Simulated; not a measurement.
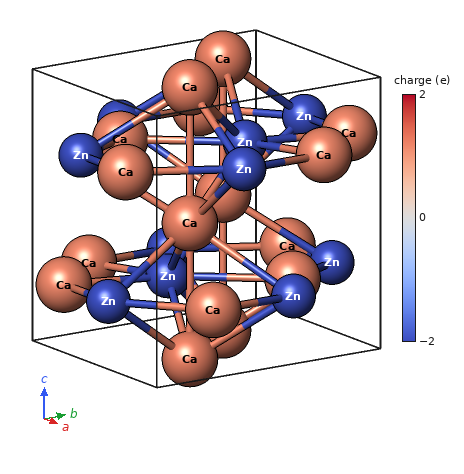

The crystal in a ball-and-stick representation, seen slightly off an axis. The edges of the simulation cell are marked. The atoms of this Ca5Zn3 cell are coloured by their Bader charge.

Setup: DFT, PAW plane waves, r2SCAN; plane-wave cutoff 500 eV, 5×5×5 k-mesh, Fermi-Dirac smearing of 0.074 eV, no spin polarisation.

Which way does the charge move?

Answer. Most positive: Ca; most negative: Zn. Charges: about Ca +1.2 e; Zn -2.0 e.

Shown is a generated cell, made by putting these elements into a known structure type (the compound may or may not exist in this form), as it stood before any relaxation. It was run through an electronic-structure code as a DFT input.

At this level of theory the cell isn't at rest (compressed, at 7 GPa), so its distances can differ from those at equilibrium, the more so the softer the solid.

Timing: the run behind this (16 atoms in its input) took 2.7 min of wall time on one thread (processor not recorded). The program was a development build.
